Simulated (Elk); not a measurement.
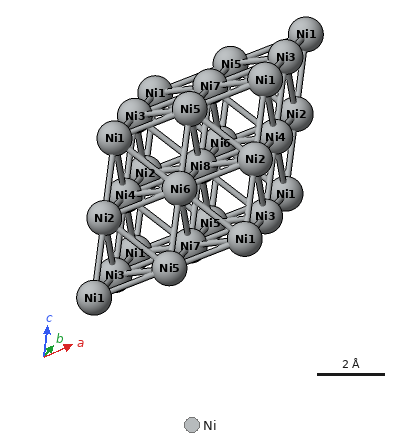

**Figure 1.** The input geometry (ball-and-stick view of the cell of the calculation, seen slightly off an axis; atoms are numbered from 1 in the order of the input). Near neighbours in the crystal (not all of them lie inside the picture): Ni has 12 Ni at 2.49 Å.

## Single-point calculation of Ni

- system: Ni (Fm-3m, 8 atoms in the cell)
- method: DFT, PBE, all-electron APW+lo, core hole, Dirac cores, scalar-relativistic bands, spin-polarised (Elk 11.2.3 (patched build))

The structure was built on a prototype by a generator; it need not be a known phase. It belongs to a series of runs on one base structure; here: hole of 1 electron in 2p3/2 of atom 1 (Ni).

Standard output:
```
┌─────────────────────────────────┐
│ Elk code version 11.2.3 started │
└─────────────────────────────────┘

Info(readinput): the functional depends on the density's gradient
 twice the muffin-tin radial points are taken where nrmtscf is not given

┌──────────────────┐
│ Current task : 0 │
└──────────────────┘

Warning(gndstate): core states of species 1 leak from the muffin-tin :   0.5720580704E-03

Warning(gndstate): core states of species 2 leak from the muffin-tin :   0.6831101231E-03

┌──────────────────┐
│ Elk code stopped │
└──────────────────┘
```

INFO.OUT (set-up, first and last loops):
```
┌─────────────────────────┐
│ Elk code version 11.2.3 │
└─────────────────────────┘

All units are atomic (Hartree, Bohr, etc.)

┌─────────────────────────────────────────────────┐
│ Ground-state run starting from atomic densities │
└─────────────────────────────────────────────────┘

Lattice vectors :
   0.000000000       6.650706747       6.650706747
   6.650706747       0.000000000       6.650706747
   6.650706747       6.650706747       0.000000000

Reciprocal lattice vectors :
 -0.4723697455      0.4723697455      0.4723697455
  0.4723697455     -0.4723697455      0.4723697455
  0.4723697455      0.4723697455     -0.4723697455

Unit cell volume      :    588.3467946
Brillouin zone volume :   0.4216054472

Muffin-tin inner radius fraction :   0.1000000000E-01

Nuclei treated as point charges

Species : 1 (Ni_h1)
 parameters loaded from : Ni_h1.in
 name : nickel
 nuclear charge    :   -28.00000000
 electronic charge :    28.00000000
 atomic mass :    106991.5231
 muffin-tin radius :    2.230000000
 number of radial points in muffin-tin :    749
 inner part over the whole radius :   0.9861208080E-02
 number on inner part of muffin-tin    :    533
 approximate nuclear radius :   0.7325707712E-04
 number of mesh points to nuclear radius :    266
 atomic positions (lattice), magnetic fields (Cartesian) :
  1 :   0.00000000  0.00000000  0.00000000    0.00000000  0.00000000 -0.50000000

Species : 2 (Ni)
 parameters loaded from : Ni.in
 name : nickel
 nuclear charge    :   -28.00000000
 electronic charge :    28.00000000
 atomic mass :    106991.5231
 muffin-tin radius :    2.230000000
 number of radial points in muffin-tin :    749
 inner part over the whole radius :   0.9861208080E-02
 number on inner part of muffin-tin    :    533
 approximate nuclear radius :   0.7325707712E-04
 number of mesh points to nuclear radius :    266
 atomic positions (lattice), magnetic fields (Cartesian) :
  1 :   0.00000000  0.00000000  0.50000000    0.00000000  0.00000000 -0.50000000
  2 :   0.00000000  0.50000000  0.00000000    0.00000000  0.00000000 -0.50000000
  3 :   0.00000000  0.50000000  0.50000000    0.00000000  0.00000000 -0.50000000
  4 :   0.50000000  0.00000000  0.00000000    0.00000000  0.00000000 -0.50000000
  5 :   0.50000000  0.00000000  0.50000000    0.00000000  0.00000000 -0.50000000
  6 :   0.50000000  0.50000000  0.00000000    0.00000000  0.00000000 -0.50000000
  7 :   0.50000000  0.50000000  0.50000000    0.00000000  0.00000000 -0.50000000

Total number of atoms per unit cell :    8
Total muffin-tin volume :    371.6149570
 ratio of muffin-tin to unit cell volume :   0.6316257018

Spin treatment :
 spin-polarised
 global magnetic field (Cartesian) :    0.000000000       0.000000000       0.000000000
 collinear magnetisation in z-direction

Number of Bravais lattice symmetries :   48
Number of crystal symmetries         :   48
Crystal has inversion symmetry
Real symmetric eigensolver will be used

k-point grid :      6     6     6
k-point offset :    0.000000000       0.000000000       0.000000000
k-point set is reduced with full crystal symmetry group
Total number of k-points :       16

Muffin-tin radius times maximum |G+k| :    7.000000000
 using average radius
Maximum |G+k| for APW functions       :    3.139013453
Maximum (1/2)|G+k|²                   :    4.926702729
Maximum |G| for potential and density :    12.00000000
Constant for pseudocharge density :    7
 order of it for each species :   14  14
 order of it for pair densities of each species (exact exchange by exxq0 0: 14) :   10  10
Radial integration step length :    4

G-vector grid sizes :     36    36    36
Number of G-vectors :    17153

Maximum angular momentum used for
 APW functions            :    8
 outer part of muffin-tin :    6
 inner part of muffin-tin :    3

Total nuclear charge    :   -224.0000000
Total core charge       :    95.00000000
Total valence charge    :    129.0000000
Total excess charge     :    0.000000000
Total electronic charge :    224.0000000

Effective Wigner radius, rₛ :   0.8559181872

Number of empty states         :     96
Total number of valence states :    322
Total number of core states    :     96

Third-order local-orbitals added for an l without core states : T
Total number of local-orbitals :    176

Exchange-correlation functional :     20     0     0
 Perdew-Burke-Ernzerhof, Phys. Rev. Lett. 77, 3865 (1996)
 gradient requirement :    1
 generalised gradient approximation (GGA)

Smearing type :    3
 Fermi-Dirac
Smearing width :   0.3000000000E-02
Effective electronic temperature (K) :    947.3250744

Mixing type :    3
 Broyden mixing, J. Phys. A: Math. Gen. 17, L317 (1984)

Kohn-Sham potential initialised from atomic data

┌──────────────────────────────┐
│ Self-consistent loop started │
└──────────────────────────────┘

┌─────────────────┐
│ Loop number : 1 │
└─────────────────┘

Energies :
 Fermi                       :     0.21584475461955
 sum of occupied eigenvalues :     -6997.1294102074
 electron kinetic            :      12321.747773020
 core electron kinetic       :      11037.565133467
 Coulomb                     :     -23951.727540700
 Coulomb potential           :     -18649.790177822
 nuclear-nuclear             :     -2161.8946688458
 electron-nuclear            :     -25013.746962822
 Hartree                     :      3223.9140909678
 Madelung                    :     -14626.832451789
 xc potential                :     -668.47890818629
 xc effective B-field        :    -0.26935368887040
 external B-field            :      0.0000000000000
 exchange                    :     -495.67242600842
 correlation                 :     -10.729459760513
 electron entropic           :    -0.10002448859748E-01
 total energy                :     -12136.391655897
 (external B-field energy excluded from total)

Charges :
 core                        :    95.00000000
 valence                     :    129.0000000
 interstitial                :    8.845870649
 muffin-tins (core leakage)
  species : 1 (Ni_h1)
   atom 1                    :    26.99246835     (  0.5669518413E-03)
  species : 2 (Ni)
   atom 1                    :    26.88969436     (  0.6878632901E-03)
   atom 2                    :    26.88969436     (  0.6878632901E-03)
   atom 3                    :    26.88969436     (  0.6878632901E-03)
   atom 4                    :    26.88969436     (  0.6878632901E-03)
   atom 5                    :    26.88969436     (  0.6878632901E-03)
   atom 6                    :    26.88969436     (  0.6878632901E-03)
   atom 7                    :    26.82349486     (  0.6882233401E-03)
 total in muffin-tins        :    215.1541294
 total calculated charge     :    223.9927440
 total charge                :    224.0000000
 error                       :   0.7256032484E-02

Moments :
 interstitial                :  -0.5329786451
 muffin-tins
  species : 1 (Ni_h1)
   atom 1                    :   0.4150477996
  species : 2 (Ni)
   atom 1                    :    1.218822060
   atom 2                    :    1.218822060
   atom 3                    :    1.218822060
   atom 4                    :    1.218822060
   atom 5                    :    1.218822060
   atom 6                    :    1.218822060
   atom 7                    :    1.300119416
 total in muffin-tins        :    9.028099574
 total moment                :    8.495120929

┌─────────────────┐
│ Loop number : 2 │
└─────────────────┘

Energies :
 Fermi                       :     0.21621719538671
 sum of occupied eigenvalues :     -6997.0202739186
 electron kinetic            :      12308.606104201
 core electron kinetic       :      11030.786927135
 Coulomb                     :     -23952.088520846
 Coulomb potential           :     -18649.565674289
 nuclear-nuclear             :     -2161.8946688458
 electron-nuclear            :     -25014.699140948
 Hartree                     :      3224.5052889481
 Madelung                    :     -14627.305683701
 xc potential                :     -655.72039302284
 xc effective B-field        :    -0.26755509576840
 external B-field            :      0.0000000000000
 exchange                    :     -495.70746066715
 correlation                 :     -10.729498793919
 electron entropic           :    -0.10002105179037E-01
 total energy                :     -12149.929378210
 (external B-field energy excluded from total)

Charges :
 core                        :    95.00000000
 valence                     :    129.0000000
 interstitial                :    8.831829366
 muffin-tins (core leakage)
  species : 1 (Ni_h1)
   atom 1                    :    26.98861393     (  0.5669215771E-03)
  species : 2 (Ni)
   atom 1                    :    26.89019905     (  0.6874276613E-03)
   atom 2                    :    26.89019905     (  0.6874276613E-03)
   atom 3                    :    26.89019905     (  0.6874276613E-03)
   atom 4                    :    26.89019905     (  0.6874276613E-03)
   atom 5                    :    26.89019905     (  0.6874276613E-03)
   atom 6                    :    26.89019905     (  0.6874276613E-03)
   atom 7                    :    26.83836238     (  0.6874706577E-03)
 total in muffin-tins        :    215.1681706
 total calculated charge     :    223.9927474
 total charge                :    224.0000000
 error                       :   0.7252552295E-02

Moments :
 interstitial                :  -0.5327258724
 muffin-tins
  species : 1 (Ni_h1)
   atom 1                    :   0.4148547496
  species : 2 (Ni)
   atom 1                    :    1.216111873
   atom 2                    :    1.216111873
   atom 3                    :    1.216111873
   atom 4                    :    1.216111873
   atom 5                    :    1.216111873
   atom 6                    :    1.216111873
   atom 7                    :    1.285738718
 total in muffin-tins        :    8.997264704
 total moment                :    8.464538831

RMS change in Kohn-Sham potential (target) :    3.959831448     (  0.1000000000E-05)
Absolute change in total energy (target)   :    13.53772231     (  0.1000000000E-04)

[... loops left out ...]

┌──────────────────┐
│ Loop number : 33 │
└──────────────────┘

Energies :
 Fermi                       :     0.29005910230069
 sum of occupied eigenvalues :     -6971.6117218145
 electron kinetic            :      12329.743694665
 core electron kinetic       :      11037.627537670
 Coulomb                     :     -23957.931493458
 Coulomb potential           :     -18642.549170131
 nuclear-nuclear             :     -2161.8946688458
 electron-nuclear            :     -25034.041348755
 Hartree                     :      3238.0045241429
 Madelung                    :     -14636.656908392
 xc potential                :     -658.74563354468
 xc effective B-field        :    -0.60610513640213E-01
 external B-field            :      0.0000000000000
 exchange                    :     -496.40664720106
 correlation                 :     -10.731411237718
 electron entropic           :    -0.93090470273805E-02
 total energy                :     -12135.335166278
 (external B-field energy excluded from total)

Charges :
 core                        :    95.00000000
 valence                     :    129.0000000
 interstitial                :    8.336739039
 muffin-tins (core leakage)
  species : 1 (Ni_h1)
   atom 1                    :    27.00258194     (  0.5720580455E-03)
  species : 2 (Ni)
   atom 1                    :    26.95221358     (  0.6831100175E-03)
   atom 2                    :    26.95221358     (  0.6831100175E-03)
   atom 3                    :    26.95221358     (  0.6831100175E-03)
   atom 4                    :    26.95221358     (  0.6831100175E-03)
   atom 5                    :    26.95221358     (  0.6831100175E-03)
   atom 6                    :    26.95221358     (  0.6831100175E-03)
   atom 7                    :    26.94739757     (  0.6798435752E-03)
 total in muffin-tins        :    215.6632610
 total calculated charge     :    223.9928403
 total charge                :    224.0000000
 error                       :   0.7159729110E-02

Moments :
 interstitial                :   0.2031679013
 muffin-tins
  species : 1 (Ni_h1)
   atom 1                    :   0.5463535385E-02
  species : 2 (Ni)
   atom 1                    :  -0.5886157748
   atom 2                    :  -0.5886157748
   atom 3                    :  -0.5886157748
   atom 4                    :  -0.5886157748
   atom 5                    :  -0.5886157748
   atom 6                    :  -0.5886157748
   atom 7                    :  -0.6115118907
 total in muffin-tins        :   -4.137743004
 total moment                :   -3.934575103

RMS change in Kohn-Sham potential (target) :   0.2303524571E-06 (  0.1000000000E-05)
Absolute change in total energy (target)   :   0.5629386578E-05 (  0.1000000000E-04)

Convergence targets achieved

┌──────────────────┐
│ Loop number : 34 │
└──────────────────┘

Energies :
 Fermi                       :     0.29005869718414
 sum of occupied eigenvalues :     -6971.6117045485
 electron kinetic            :      12329.743682984
 core electron kinetic       :      11037.627537436
 Coulomb                     :     -23957.931485948
 Coulomb potential           :     -18642.549150450
 nuclear-nuclear             :     -2161.8946688458
 electron-nuclear            :     -25034.041358783
 Hartree                     :      3238.0045416804
 Madelung                    :     -14636.656910723
 xc potential                :     -658.74563012612
 xc effective B-field        :    -0.60605869069630E-01
 external B-field            :      0.0000000000000
 exchange                    :     -496.40664561620
 correlation                 :     -10.731411406623
 electron entropic           :    -0.93091352351478E-02
 total energy                :     -12135.335169123
 (external B-field energy excluded from total)

Charges :
 core                        :    95.00000000
 valence                     :    129.0000000
 interstitial                :    8.336737159
 muffin-tins (core leakage)
  species : 1 (Ni_h1)
   atom 1                    :    27.00258158     (  0.5720580704E-03)
  species : 2 (Ni)
   atom 1                    :    26.95221376     (  0.6831101231E-03)
   atom 2                    :    26.95221376     (  0.6831101231E-03)
   atom 3                    :    26.95221376     (  0.6831101231E-03)
   atom 4                    :    26.95221376     (  0.6831101231E-03)
   atom 5                    :    26.95221376     (  0.6831101231E-03)
   atom 6                    :    26.95221376     (  0.6831101231E-03)
   atom 7                    :    26.94739868     (  0.6798435844E-03)
 total in muffin-tins        :    215.6632628
 total calculated charge     :    223.9928403
 total charge                :    224.0000000
 error                       :   0.7159727879E-02

Moments :
 interstitial                :   0.2031567146
 muffin-tins
  species : 1 (Ni_h1)
   atom 1                    :   0.5467401491E-02
  species : 2 (Ni)
   atom 1                    :  -0.5885919753
   atom 2                    :  -0.5885919753
   atom 3                    :  -0.5885919753
   atom 4                    :  -0.5885919753
   atom 5                    :  -0.5885919753
   atom 6                    :  -0.5885919753
   atom 7                    :  -0.6114895494
 total in muffin-tins        :   -4.137574000
 total moment                :   -3.934417285

┌──────────────────────────────┐
│ Self-consistent loop stopped │
└──────────────────────────────┘

Warning : core states of species 1 leak from the muffin-tin :   0.5720580704E-03

Warning : core states of species 2 leak from the muffin-tin :   0.6831101231E-03

Wrote STATE.OUT
```

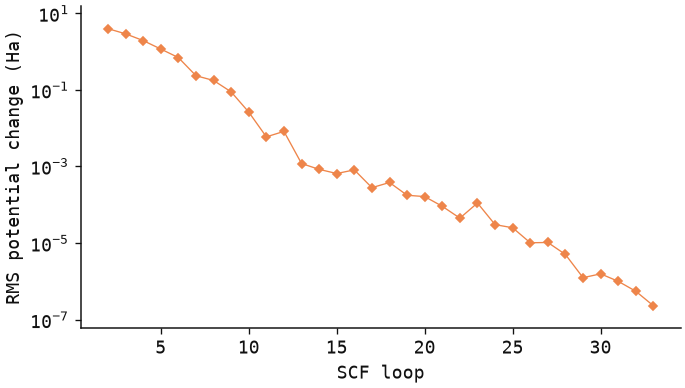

**Figure 2.** Convergence of the self-consistent field: RMS potential change against the SCF loop. The residual comes down, with one marked jump up, by a factor of about 2.5, at step 23.

This output came from the following input.

Input file (elk.in):
```
tasks
  0

xctype
  20

rgkmax
  7.0

gmaxvr
  12.0

lmaxapw
  8

lmaxo
  6

lmaxi
  3

nrmtscf
  1.5

nempty
  12

epspot
  1e-06

epsengy
  1e-05

maxscl
  120

lradstp
  4

swidth
  0.003

reducebf
  0.5

spinpol
  .true.

sppath
  './'

avec
  0.00000000000 6.65070674675 6.65070674675
  6.65070674675 0.00000000000 6.65070674675
  6.65070674675 6.65070674675 0.00000000000

atoms
  2
  'Ni_h1.in'
  1
  0.000000000000 0.000000000000 0.000000000000   0.000 0.000 -0.500
  'Ni.in'
  7
  0.000000000000 0.000000000000 0.500000000000   0.000 0.000 -0.500
  0.000000000000 0.500000000000 0.000000000000   0.000 0.000 -0.500
  0.000000000000 0.500000000000 0.500000000000   0.000 0.000 -0.500
  0.500000000000 0.000000000000 0.000000000000   0.000 0.000 -0.500
  0.500000000000 0.000000000000 0.500000000000   0.000 0.000 -0.500
  0.500000000000 0.500000000000 0.000000000000   0.000 0.000 -0.500
  0.500000000000 0.500000000000 0.500000000000   0.000 0.000 -0.500

ngridk
  6 6 6
```

Run as:
```bash
OMP_NUM_THREADS=2 elk
```

Key numbers:

| quantity | value |
| --- | --- |
| outcome | converged |
| space group (tolerance 0.01 Å) | Fm-3m (225) |
| total energy | −12135.335169 hartree |
| Fermi energy | 0.290059 hartree |
| hardware | 2 threads of Arm Neoverse N1, 24 GiB of memory available, shared host |
| wall time | 8 min (CPU time 16 min) |
| peak memory | 0.2 GiB |

The electronic state found may not be the lowest one. Warnings of the run: core states of species 1 leak from the muffin-tin; core states of species 2 leak from the muffin-tin.
